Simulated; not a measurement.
**linear Hg chain: one chain at several levels of theory**

How many channels does the linear Hg chain carry, and how sure is the answer?

Calculated with an electronic-structure code; DFT PBE, plane waves, PAW; relaxation of a chain's period, in the first sound run; inputs show where later runs differ.

## (1) Starting point

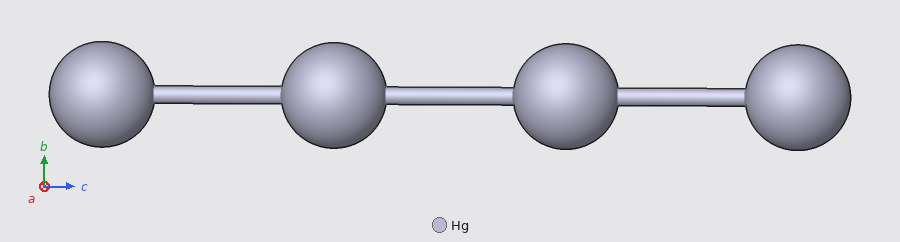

The starting structure, seen from the side, with the c axis across the page (mercury light grey). 1×1×3 cells are drawn. Some periodic images of atoms are drawn too.

The cell holds 1 atom: 1 Hg. Its edges and angles: a = 7.500 Å, b = 7.500 Å, c = 2.455 Å, α = 90.0°, β = 90.0°, γ = 90.0°. Vacuum lies along a and b. The structure's axis is c.

## (2) Relaxation of atoms and period, level PBE, cutoff 420 eV

Band widths follow the bond lengths, so the chain is relaxed first. The atoms and the third cell vector are free; the box across stays fixed as vacuum. Moments are seeded so that a magnetic state can form if it lies lower. A Fermi-Dirac smearing is set since the result may be a metal. The pressure printed is a third of the stress's trace over the whole box, vacuum included; only the stress along the axis is relaxed.

input.yaml reads:

```yaml
crystal:
  lattice:
    - [7.5, 0.0, 0.0]
    - [0.0, 7.5, 0.0]
    - [0.0, 0.0, 2.4552]
  atoms:
    - { symbol: Hg, position: [0.5, 0.5, 0.0], spin: 0.5 }
magnetization:
  spin_polarized: true
kpoints:
  mp_grid: { grid: [1, 1, 33] }
scf:
  occupations: { method: fermi_dirac, width: 0.05 }
hamiltonian:
  xc: pbe
relax:
  cell: { fix: [a, b, alpha, beta, gamma] }
  max_steps: 60
```

Command:

```bash
> dft run input.yaml --threads 4 --pin off --max-ram 8192MiB --backend cpu --events-out ev --progress --plain --runs-dir out
```

Numbers of over 12 decimals in the logs are rounded to 6 here.

What it wrote:

```text
Engine: dft, aarch64-unknown-linux-gnu
Pseudopotentials: kind: paw
Pseudopotential: Hg, paw, valence charge 20, recommended cutoff 420 eV (normal), Hg.paw
Functional definition: PBE
  parameter kappa = 0.804
  parameter beta = 0.066725
  exchange = pbe_x(kappa = kappa, mu = beta*pi^2/3)
  correlation = pbe_c(beta = beta)
Crystal: 1 atoms, lattice volume = 138.105 Å³
Basis set: ecut = 420 eV, 2681 PW (Γ), exchange–correlation on 108×108×36 points (8 copies of the dense FFT grid, shifted against one another)
Bands: 15, of which v1, the nominal top of the filled ones, is band 10 counted from 1 (9 counted from 0)
Symmetry: 16 space group operations
Space group: P4/mmm (ITA 123), of the structure as read, at distance tolerance 5.2e-5 Å
Magnetic group: BNS 123.339 (UNI 999), of the structure as read, at distance tolerance 5.2e-5 Å
k-points: 17 of 33
Non-local potential: Hg, projectors of the file, l = 0: 3, l = 1: 2, l = 2: 2, l = 3: 1
PAW form: soft (Blöchl's): semilocal exchange-correlation on the pseudo side does not see the compensation charge
PAW one-centre angular grid: Hg, 590 points (default); XC on 64 Gauss nodes
Initial density: superposition of atomic densities (neutral atoms: chi_scale 0, normalization atom)
Starting moments: Σ|m| = 0.5 μB on 1 of 1 site
Initial wavefunctions: pseudopotential atomic-orbital guess
Functional: x = pbe(κ = 0.804, μ = 0.219515), c = pbe(β = 0.066725)
iter 1 solved again at ethr=6.18e-4 eV; its pass at ethr=3.10e-3 eV (dr2=1.24e-1 eV) is discarded
SCF iter   1: F=—  HF=-13812.595793 eV  |F-HF|=—  |Δ(HF+E_count)|=         —  Δρ=1.46e-2 (↑1.46e-2 ↓8.35e-3)  dr2=1.28e-1  dr2_m=1.45e-1  M=0.061 μB ∫|m|=0.061 μB  β_m=0.30  ethr=6.18e-4  ⟨swp⟩=1.0  Hψ=3574  notcnv=0
preconditioner: auto → LDOS  [metal: Δε(μ)=0.043 eV  Ē_g=11.232 eV  σ=0.050 eV  W_gap=0.21  n_scr=20 (ndim 8)  ℏωp=10.9 eV  f_vac=0.724  D(μ)=1.50/eV (n_scr^D=8)]
spin=Collinear: LDOS preconditioning applied to the charge; magnetization (m = ρ↑ − ρ↓) channel mixes plain (no charge-response kernel on spin).
SCF iter   2: F=—  HF=-13812.588175 eV  |F-HF|=—  |Δ(HF+E_count)|=   7.62e-3  Δρ=9.18e-3 (↑9.18e-3 ↓7.10e-3)  dr2=3.24e-2  dr2_m=7.42e-2  M=0.053 μB ∫|m|=0.053 μB  β_m=0.30  ethr=6.18e-4  ⟨swp⟩=2.6  Hψ=831  notcnv=0
SCF iter   3: F=—  HF=-13812.592862 eV  |F-HF|=—  |Δ(HF+E_count)|=   4.69e-3  Δρ=5.83e-3 (↑5.43e-3 ↓5.83e-3)  dr2=5.18e-3  dr2_m=3.78e-2  M=0.047 μB ∫|m|=0.047 μB  β_m=0.30  ethr=1.62e-4  ⟨swp⟩=2.4  Hψ=981  notcnv=0  defer=9
SCF iter   4: F=—  HF=-13812.597768 eV  |F-HF|=—  |Δ(HF+E_count)|=   4.91e-3  Δρ=3.95e-3 (↑3.95e-3 ↓3.88e-3)  dr2=2.24e-4  dr2_m=1.93e-2  M=0.041 μB ∫|m|=0.041 μB  β_m=0.30  ethr=2.59e-5  ⟨swp⟩=2.8  Hψ=983  notcnv=0  defer=16
SCF iter   5: F=—  HF=-13812.600115 eV  |F-HF|=—  |Δ(HF+E_count)|=   2.35e-3  Δρ=2.80e-3 (↑2.79e-3 ↓2.80e-3)  dr2=1.04e-4  dr2_m=9.86e-3  M=0.037 μB ∫|m|=0.037 μB  β_m=0.30  ethr=1.12e-6  ⟨swp⟩=2.1  Hψ=796  notcnv=0  defer=16
SCF iter   6: F=—  HF=-13812.601414 eV  |F-HF|=—  |Δ(HF+E_count)|=   1.30e-3  Δρ=2.00e-3 (↑2.00e-3 ↓1.99e-3)  dr2=6.41e-6  dr2_m=5.04e-3  M=0.033 μB ∫|m|=0.034 μB  β_m=0.30  ethr=5.21e-7  ⟨swp⟩=2.0  Hψ=848  notcnv=0  defer=16
SCF iter   7: F=—  HF=-13812.601978 eV  |F-HF|=—  |Δ(HF+E_count)|=   5.64e-4  Δρ=1.43e-3 (↑1.42e-3 ↓1.43e-3)  dr2=2.15e-6  dr2_m=2.58e-3  M=0.031 μB ∫|m|=0.031 μB  β_m=0.30  ethr=3.20e-8  ⟨swp⟩=2.5  Hψ=779  notcnv=0  defer=16
Mixer restart at iter 7: flushing history
spin-set hold released at iteration 7 (site moments contracting): the magnetisation degrees of freedom join the quasi-Newton model from the next iteration; the mixer history was flushed
SCF iter   8: F=—  HF=-13812.602267 eV  |F-HF|=—  |Δ(HF+E_count)|=   2.89e-4  Δρ=1.02e-3 (↑1.02e-3 ↓1.02e-3)  dr2=1.26e-6  dr2_m=1.32e-3  M=0.028 μB ∫|m|=0.028 μB  β_m=0.65  ethr=1.08e-8  ⟨swp⟩=2.1  Hψ=746  notcnv=0  defer=16
SCF iter   9: F=—  HF=-13812.602588 eV  |F-HF|=—  |Δ(HF+E_count)|=   3.21e-4  Δρ=3.09e-5 (↑2.92e-5 ↓3.09e-5)  dr2=1.30e-7  dr2_m=1.13e-6  M=0.019 μB ∫|m|=0.021 μB  β_m=0.82  ethr=6.29e-9  ⟨swp⟩=3.1  Hψ=1028  notcnv=0  defer=16
SCF iter  10: F=—  HF=-13812.602546 eV  |F-HF|=—  |Δ(HF+E_count)|=   4.22e-5  Δρ=2.72e-5 (↑2.44e-5 ↓2.72e-5)  dr2=4.89e-8  dr2_m=8.34e-7  M=0.016 μB ∫|m|=0.017 μB  β_m=0.91  ethr=5.00e-10  ⟨swp⟩=5.0  Hψ=1686  notcnv=0
SCF iter  11: F=—  HF=-13812.602559 eV  |F-HF|=—  |Δ(HF+E_count)|=   1.24e-5  Δρ=2.09e-5 (↑2.09e-5 ↓1.62e-5)  dr2=2.86e-7  dr2_m=3.74e-7  M=0.010 μB ∫|m|=0.011 μB  β_m=0.96  ethr=2.44e-10  ⟨swp⟩=5.3  Hψ=1770  notcnv=0
SCF iter  12: F=—  HF=-13812.602567 eV  |F-HF|=—  |Δ(HF+E_count)|=   8.73e-6  Δρ=5.92e-6 (↑3.38e-6 ↓5.92e-6)  dr2=8.52e-8  dr2_m=1.09e-8  M=0.001 μB ∫|m|=0.001 μB  β_m=0.98  ethr=2.44e-10  ⟨swp⟩=2.1  Hψ=1996  notcnv=0
SCF iter  13: F=—  HF=-13812.602567 eV  |F-HF|=—  |Δ(HF+E_count)|=   4.40e-8  Δρ=1.30e-6 (↑1.30e-6 ↓8.91e-7)  dr2=5.45e-9  dr2_m=8.11e-10  M=0.000 μB ∫|m|=0.000 μB  β_m=0.99  ethr=2.44e-10  ⟨swp⟩=4.1  Hψ=1480  notcnv=0
SCF iter  14: F=—  HF=-13812.602567 eV  |F-HF|=—  |Δ(HF+E_count)|=   1.36e-8  Δρ=4.03e-7 (↑4.03e-7 ↓2.82e-7)  dr2=6.07e-10  dr2_m=6.80e-11  M=0.000 μB ∫|m|=0.000 μB  β_m=0.99  ethr=2.73e-11  ⟨swp⟩=3.6  Hψ=1220  notcnv=0
SCF iter  15: F=-13812.602567 eV  HF=-13812.602567 eV  |F-HF|=0.00e0  |Δ(HF+E_count)|=   1.78e-9  Δρ=4.92e-8 (↑4.92e-8 ↓3.98e-8)  dr2=5.38e-12  dr2_m=9.27e-13  M=0.000 μB ∫|m|=0.000 μB  ethr=3.04e-12  ⟨swp⟩=3.1  Hψ=1203  notcnv=0
WARN: the starting moments were not kept: the SCF closed with an absolute magnetisation of 1.7e-5 μB, where they sum to 0.5 μB in size (1 site). That is at most 0.1 of that sum. Measured as dr2_m measures the in/out step, that magnetisation stands 1.4e-11 eV from none, at or under the dr2_threshold of 1.0e-7 eV: it is no larger than a step whose dr2_m would equal this threshold. The system may hold no moment; this SC [...]
SCF 1 converged in 15 iterations: F = -13812.602567 eV  dr2 = 5.38e-12
  greatest PAW one-centre occupation: 1.000 electrons in one spin orbital (limit 2), on the Hg atom at site 0 (counted from 0), in its partial waves of l = 0
relax step   1: F+E_penalty+E_count = -13812.60256729 eV  Δ(F+E_penalty+E_count) = +0.000e0 eV  max|allowed force component| = 0.000e0 eV/Å  Δτ_max = 0.0000 Å  P = +3.180 GPa  Ω = 138.105 Å³  fix = [a, b, alpha, beta, gamma]  reactions: a -0.022, b -0.022 GPa  (15 SCF iters, dr2 threshold 1.00e-7 eV, accepted)
Crystal: 1 atoms, lattice volume = 144.838 Å³
[...]
relax step  14: F+E_penalty+E_count = -13813.33089276 eV  Δ(F+E_penalty+E_count) = -2.098e-3 eV  max|allowed force component| = 0.000e0 eV/Å  Δτ_max = 0.0000 Å  P = -0.040 GPa  Ω = 192.842 Å³  fix = [a, b, alpha, beta, gamma]  reactions: a -0.090, b -0.090 GPa  stress off target by 6.13e-2 GPa on what of the cell is left free  SCF on the basis re-selected at this cell (its energy is not comparable with the rows above)  (13 SCF iters)
relax step  15: F+E_penalty+E_count = -13813.33148760 eV  Δ(F+E_penalty+E_count) = -5.948e-4 eV  max|allowed force component| = 0.000e0 eV/Å  Δτ_max = 0.0000 Å  P = -0.048 GPa  Ω = 195.180 Å³  energy of the carried Pulay correction = -9.508e-5 eV  fix = [a, b, alpha, beta, gamma]  reactions: a -0.089, b -0.089 GPa  (6 SCF iters, dr2 threshold 9.40e-9 eV, accepted)
relax step  16: F+E_penalty+E_count = -13813.33174074 eV  Δ(F+E_penalty+E_count) = -2.531e-4 eV  max|allowed force component| = 0.000e0 eV/Å  Δτ_max = 0.0000 Å  P = -0.057 GPa  Ω = 198.129 Å³  energy of the carried Pulay correction = -2.125e-4 eV  fix = [a, b, alpha, beta, gamma]  reactions: a -0.088, b -0.088 GPa  (6 SCF iters, accepted)
relax step  17: F+E_penalty+E_count = -13813.33173029 eV  Δ(F+E_penalty+E_count) = +1.045e-5 eV  max|allowed force component| = 0.000e0 eV/Å  Δτ_max = 0.0000 Å  P = -0.058 GPa  Ω = 198.924 Å³  energy of the carried Pulay correction = -2.436e-4 eV  fix = [a, b, alpha, beta, gamma]  reactions: a -0.088, b -0.088 GPa  (6 SCF iters, accepted)
iter 1 solved again at ethr=1.82e-8 eV; its pass at ethr=3.10e-3 eV (dr2=3.64e-6 eV) is discarded
SCF iter   1: F=—  HF=-13813.329482 eV  |F-HF|=—  |Δ(HF+E_count)|=         —  Δρ=6.09e-5 (↑6.09e-5 ↓6.09e-5)  dr2=1.37e-6  dr2_m=1.99e-13  M=0.000 μB ∫|m|=0.000 μB  β_m=0.30  ethr=1.82e-8  ⟨swp⟩=4.0  Hψ=4144  notcnv=0
preconditioner: auto → none  [insulator: Δε(μ)=3.196 eV  Ē_g=9.738 eV  σ=0.050 eV  W_gap=1.00  n_scr=14 (ndim 8)  ℏωp=9.1 eV  f_vac=0.733  D(μ)=0.00/eV (n_scr^D=0)  ε∞_Penn≈1.9]
SCF iter   2: F=—  HF=-13813.330629 eV  |F-HF|=—  |Δ(HF+E_count)|=   1.15e-3  Δρ=4.24e-5 (↑4.24e-5 ↓4.24e-5)  dr2=4.79e-7  dr2_m=9.34e-14  M=0.000 μB ∫|m|=0.000 μB  β_m=0.48  ethr=6.84e-9  ⟨swp⟩=2.0  Hψ=842  notcnv=0
SCF iter   3: F=—  HF=-13813.331732 eV  |F-HF|=—  |Δ(HF+E_count)|=   1.10e-3  Δρ=1.22e-5 (↑1.22e-5 ↓1.22e-5)  dr2=7.97e-8  dr2_m=1.07e-14  M=0.000 μB ∫|m|=0.000 μB  β_m=0.64  ethr=2.40e-9  ⟨swp⟩=3.0  Hψ=912  notcnv=0
SCF iter   4: F=—  HF=-13813.331833 eV  |F-HF|=—  |Δ(HF+E_count)|=   1.01e-4  Δρ=3.42e-6 (↑3.42e-6 ↓3.42e-6)  dr2=2.85e-8  dr2_m=1.90e-15  M=0.000 μB ∫|m|=0.000 μB  β_m=0.82  ethr=3.98e-10  ⟨swp⟩=3.0  Hψ=912  notcnv=0
SCF iter   5: F=—  HF=-13813.331864 eV  |F-HF|=—  |Δ(HF+E_count)|=   3.04e-5  Δρ=4.53e-7 (↑4.53e-7 ↓4.53e-7)  dr2=4.05e-9  dr2_m=1.35e-15  M=0.000 μB ∫|m|=0.000 μB  β_m=0.79  ethr=1.43e-10  ⟨swp⟩=3.0  Hψ=912  notcnv=0
SCF iter   6: F=—  HF=-13813.331864 eV  |F-HF|=—  |Δ(HF+E_count)|=   1.34e-7  Δρ=1.02e-7 (↑1.02e-7 ↓1.02e-7)  dr2=2.11e-10  dr2_m=9.90e-17  M=0.000 μB ∫|m|=0.000 μB  β_m=0.89  ethr=2.02e-11  ⟨swp⟩=2.0  Hψ=672  notcnv=0
SCF iter   7: F=—  HF=-13813.331945 eV  |F-HF|=—  |Δ(HF+E_count)|=   8.10e-5  Δρ=3.60e-7 (↑3.60e-7 ↓3.60e-7)  dr2=2.92e-9  dr2_m=1.07e-18  M=0.000 μB ∫|m|=0.000 μB  β_m=0.89  ethr=1.06e-12  ⟨swp⟩=4.0  Hψ=986  notcnv=0
SCF iter   8: F=—  HF=-13813.331945 eV  |F-HF|=—  |Δ(HF+E_count)|=  2.86e-10  Δρ=3.46e-7 (↑3.46e-7 ↓3.46e-7)  dr2=2.68e-9  dr2_m=3.18e-18  M=0.000 μB ∫|m|=0.000 μB  β_m=0.94  ethr=1.06e-12  ⟨swp⟩=1.7  Hψ=534  notcnv=0
SCF iter   9: F=—  HF=-13813.331945 eV  |F-HF|=—  |Δ(HF+E_count)|=  9.71e-10  Δρ=2.61e-7 (↑2.61e-7 ↓2.61e-7)  dr2=1.50e-9  dr2_m=1.43e-18  M=0.000 μB ∫|m|=0.000 μB  β_m=0.97  ethr=1.06e-12  ⟨swp⟩=2.3  Hψ=702  notcnv=0
SCF iter  10: F=—  HF=-13813.331945 eV  |F-HF|=—  |Δ(HF+E_count)|=  7.60e-10  Δρ=2.23e-7 (↑2.23e-7 ↓2.23e-7)  dr2=1.13e-9  dr2_m=1.12e-19  M=0.000 μB ∫|m|=0.000 μB  β_m=0.99  ethr=1.06e-12  ⟨swp⟩=2.0  Hψ=544  notcnv=0
SCF iter  11: F=—  HF=-13813.331945 eV  |F-HF|=—  |Δ(HF+E_count)|=   1.02e-9  Δρ=6.54e-8 (↑6.54e-8 ↓6.54e-8)  dr2=9.80e-11  dr2_m=4.78e-20  M=0.000 μB ∫|m|=0.000 μB  β_m=0.99  ethr=1.06e-12  ⟨swp⟩=2.0  Hψ=714  notcnv=0
SCF iter  12: F=-13813.331945 eV  HF=-13813.331945 eV  |F-HF|=3.64e-12  |Δ(HF+E_count)|=  9.28e-11  Δρ=1.17e-8 (↑1.17e-8 ↓1.17e-8)  dr2=3.09e-12  dr2_m=8.16e-22  M=0.000 μB ∫|m|=0.000 μB  ethr=1.00e-12  ⟨swp⟩=4.0  Hψ=2052  notcnv=0
the starting moments were not kept: the SCF closed with an absolute magnetisation of 4.9e-12 μB, where they sum to 0.5 μB in size (1 site). That is at most 0.1 of that sum. Measured as dr2_m measures the in/out step, that magnetisation stands 0 eV from none, at or under the dr2_threshold of 1.0e-11 eV: it is no larger than a step whose dr2_m would equal this threshold.
SCF 18 converged in 12 iterations: F = -13813.331945 eV  dr2 = 3.09e-12
relax step  18: F+E_penalty+E_count = -13813.33194507 eV  Δ(F+E_penalty+E_count) = -2.148e-4 eV  max|allowed force component| = 0.000e0 eV/Å  Δτ_max = 0.0000 Å  P = -0.059 GPa  Ω = 198.924 Å³  fix = [a, b, alpha, beta, gamma]  reactions: a -0.089, b -0.089 GPa  stress off target by 7.91e-4 GPa on what of the cell is left free  SCF on the basis re-selected at this cell (its energy is not comparable with the rows above)  (12 SCF iters)
basis re-selected at this cell: Δ(F+E_penalty+E_count) = -2.148e-4 eV, ΔP = -0.001 GPa vs the last step (what re-selecting the basis moved, of the pressure what is left beyond the Pulay correction that the steps carried, after the strain that the cell walked since its last selection, with what the two solves' SCF thresholds leave and, on support functions, any second-order correction that the steps lacked; it is no measure of the basis error at this ecutwfc). This SCF's stress stands 7.91e-4 GPa from its target on what of the cell is left free (relax.cell.stress_tol is 5.00e-2 GPa) and its largest allowed force component is 0.00e0 eV/Å (relax.f_tol is 1.00e-2 eV/Å): [rest of the remark cut]
SCF converged after 12 iterations
Magnetization: 0.0000 μB (10.0000 up, 10.0000 down)
Absolute magnetization: 0.0000 μB (∫|ρ↑−ρ↓|, with the PAW one-centre terms)
Spin contamination: 0.0000 ħ² per cell (⟨S²⟩ above its minimum at these occupations)
Per-site moments (μB) at R_I (Å): [(-6.729036987837911e-13, 1.458775)]
Free energy (F): -13813.331945 eV
Harris-Foulkes:  -13813.331945 eV  (|F-HF|=3.64e-12)
Internal energy: -13813.331945 eV  (E = F + TS)
E sigma→0 (E₀):  -13813.331945 eV
Fermi energy:    -1.770724 eV
--- Per-component energies (eV) ---
  E_band       = -703.959910
  E_kinetic    = 605.384738
  E_local      = -5778.315313  (includes V_loc(G=0)·N_el)
  E_nonlocal   = 73.145981
  E_hartree    = 2551.592901
  E_xc         = -219.689040
  E_vxc        = -260.956048  (∫ρ·V_xc dr)
  E_paw        = -9946.596143  (= ΣΔE_a)
  E_vpaw       = -446.405848  (= ΣTr[D̂ρ^β])
  E_aug_tail   = 0.000928  (compensation charges beyond the density's cutoff)
  E_ewald      = -1098.855997
  E_smearing   = -0.000000  (= −TS)
  E_closure    = -0.000000  (closes the sum)
  Σ components = -13813.331945   (vs F -13813.331945, Δ=0.00e0)
--- Forces (eV/Å), atoms counted from 1 ---
  atom   1  Hg     0.00000000     0.00000000     0.00000000
  max |Σ_I F_I| component: 1.77e-28 eV/Å
--- Stress (GPa, compression-positive) ---
       -0.088758       0.000000       0.000000
        0.000000      -0.088758       0.000000
        0.000000       0.000000      -0.000791
  P = ⅓ Tr σ = -0.0594 GPa (-0.594 kbar)
--- Relaxed structure (15 steps of the walk, 15 accepted, 3 SCFs on fresh bases) ---
  F+E_penalty+E_count = -13813.33194507 eV   max|allowed force component| = 0.000e0 eV/Å   (the final SCF, on the basis selected at the relaxed cell)
  cell:  # Å, volume = 198.9238 Å³
    - [7.5, 0.0, 0.0]
    - [0.0, 7.5, 0.0]
    - [0.0, 0.0, 3.536424]
  atoms:
    - { symbol: Hg, position: [0.5, 0.5, 0.0] }
```

Wall time 21 s (4 threads of Arm Neoverse V2, shared host); peak memory 0.45 GiB.

Step by step:

```csv
step,energy less that of the first step (eV),largest force component (eV/Å),pressure (GPa),volume (Å³)
1,0.0000,0.0000,3.18,138.10
2,-0.2904,0.0000,1.63,144.84
3,-0.4598,0.0000,1.02,151.57
4,-0.5712,0.0000,0.60,158.48
5,-0.6316,0.0000,0.19,165.38
6,-0.6432,0.0000,-0.12,170.24
7,-0.6433,0.0000,-0.10,169.94
8*,-0.6770,0.0000,0.23,169.94
9,-0.6979,0.0000,0.13,174.58
10,-0.7160,0.0000,0.04,181.32
11,-0.7247,0.0000,-0.02,188.22
12,-0.7262,0.0000,-0.06,192.37
13,-0.7262,0.0000,-0.06,192.84
14*,-0.7283,0.0000,-0.04,192.84
15,-0.7289,0.0000,-0.05,195.18
16,-0.7292,0.0000,-0.06,198.13
17,-0.7292,0.0000,-0.06,198.92
18*,-0.7294,0.0000,-0.06,198.92
```

Relaxation steps marked * repeat the geometry before them on a plane-wave basis chosen anew for their cell, so energy and pressure can jump there.

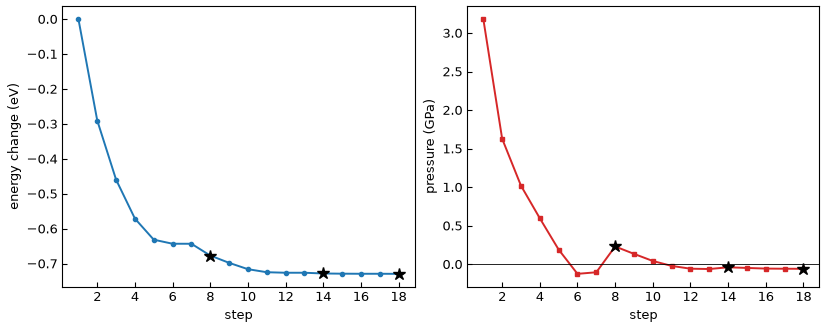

Energy and pressure along the relaxation. Stars mark steps on a basis chosen anew.

```csv
cell as run,before,after,change
c (Å),2.455,3.536,+44.0 %
```

The relaxed structure:

```xyz
1
Lattice="7.5000 0.0000 0.0000 0.0000 7.5000 0.0000 0.0000 0.0000 3.5364" Properties=species:S:1:pos:R:3
Hg    3.7500    3.7500    0.0000
```

Numbers from this step:

```yaml
cell_length_along_the_wire: 3.536 Å
```

The cell's length comes to 3.536 Å with no moment. That is +44 % against the start, more than a small adjustment.

The cell grew by 44.0 % in its periodic edges.

[end of part 1 of 3]

[Logs are printed without paths, hosts, clocks, repeated set-up lines and the standing remarks that a program may print on its own settings, such as how far it seeks lower states.]

[Hosts, paths, dates, database ids (printed as entryN), source tags and the programs' standing remarks are cut or masked in the printed files.]
